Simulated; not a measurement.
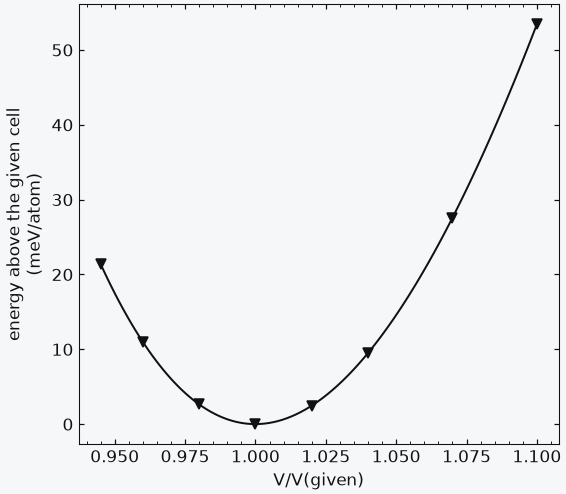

Plotted: energy above the given cell against V/V(given) for LaS, space group Fm-3m (No. 225) (cell built by us, not taken from a database).

Structure:
```xyz
2
Lattice="0.0000 2.9412 2.9412 2.9412 0.0000 2.9412 2.9412 2.9412 0.0000" Properties=species:S:1:pos:R:3 pbc="T T T"
La    2.9412    2.9412    2.9412
S     0.0000    0.0000    0.0000
```

Computed with an electronic-structure code: plane-wave density functional theory, PAW datasets, Gaussian smearing 0.05 eV: equation of state, the given cell scaled in volume with shape and atoms relaxed at each volume (as far as symmetry leaves them free); third-order Birch-Murnaghan fit. Level: PBE, no spin polarisation.

```
    setting     value
    PAW set    soft_2
wave cutoff    420 eV
     k mesh  10×10×10
```

V(given) is 25.44 Å³/atom.

This calculation gives: equilibrium volume 25.44 Å³/atom and bulk modulus 80.2 GPa.

Now the level changes from PBE to r2SCAN, each curve being scaled from that level's own relaxed cell. The second calculation uses wave cutoff 500.0 eV. What happens?

The equilibrium volume hardly changes (25.44 and 25.52 Å³/atom) and the bulk modulus rises from 80.2 to 84.1 GPa (+4.9 %).

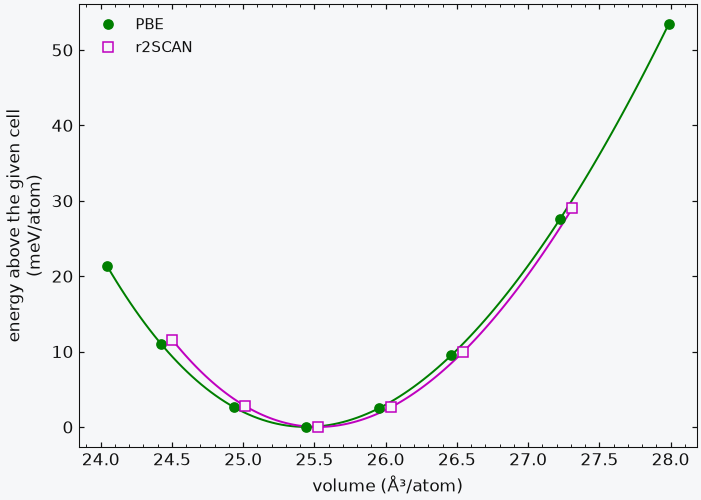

The two results together.

V0 and the bulk modulus come from third-order Birch–Murnaghan fits.

Wall times with 2 atoms in the input, where recorded: r2SCAN single point (6 runs), 1.4 to 7 s each on 2 threads of Intel Xeon 6975P-C (Granite Rapids); PBE single point (8 runs), 1.9 to 13 s each on 2 threads of Arm Neoverse N1. This isn't a like-for-like benchmark. The hosts were shared, and the program was a development build.
